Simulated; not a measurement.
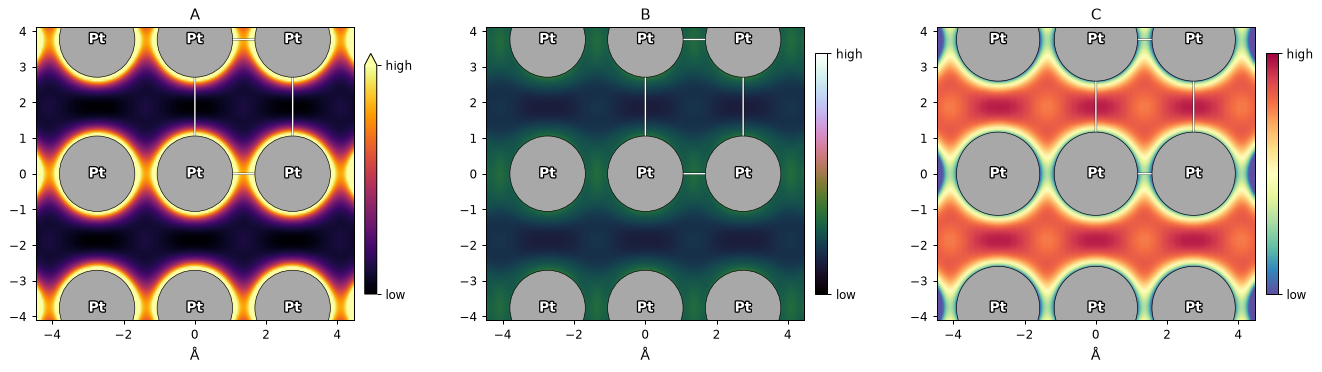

Pt: 3 fields on the (010) plane of the conventional cell, with unlabelled colour scales. Grey discs cover the atomic cores.

Space group Cmcm (the run itself found C2/c); set up as Pt, beta-Sn type; a generated structure, not necessarily the stable one; changed on purpose from its base cell (volume × 1.08); computed pressure about −17 GPa in this cell.

The calculation used DFT, LDA (PW92), plane waves (420 eV) with PAW, scalar-relativistic.

> Which field does each panel show? The fields are: electron localisation function, electrostatic potential energy of an electron and valence pseudo-density.

Panel A: valence pseudo-density. Panel B: electron localisation function. Panel C: electrostatic potential energy of an electron (low next to the atoms, rising into the space between them). From the grid: Pt–Pt (2.74 Å): the density is about 0.4 e/Å³ at the midpoint; the ELF is about 0.30 at the midpoint; no shared electron pair shows on this line.

Cost: the run behind this (2 atoms in its input) took 5.7 s (wall time) on 2 threads of Intel Xeon 6975P-C (Granite Rapids). The host was shared, and the program was a development build.
